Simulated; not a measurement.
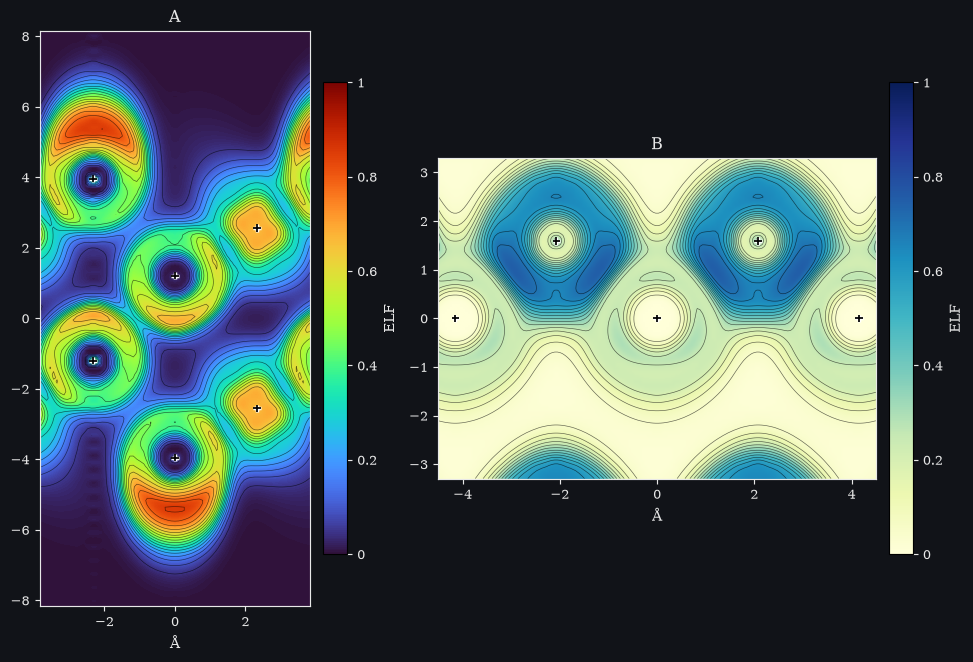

The ELF of 2 systems, each on a plane through atoms (crosses mark nuclei in the plane).

These are results of DFT PBEsol, scalar-relativistic, plane waves, PAW, not measurements.

System 1: Te$_{2}$Pt, the (110) plane of the calculation cell, a cut from vacuum to vacuum. 

System 2: InGaAs$_{2}$, the (010) plane of the conventional cell. Space group P-4m2; a generated structure, not necessarily the stable one.

Q: Which map belongs to which system?

A: Panel A is system 1, Te$_{2}$Pt: the plane holds Te and Pt. Te–Pt (2.69 Å): the ELF is about 0.55 at the midpoint. Panel B is system 2, InGaAs$_{2}$: the plane holds In and As. In–As (2.61 Å): the ELF peaks at about 0.75 between the atoms.

Wall time of the runs: PBEsol single point (6 atoms), 12 s; PBEsol cell relaxation (4 atoms), 23 s. They ran on 8 threads of Arm Neoverse V1. This isn't a like-for-like benchmark. The hosts were shared, and the program was a development build.
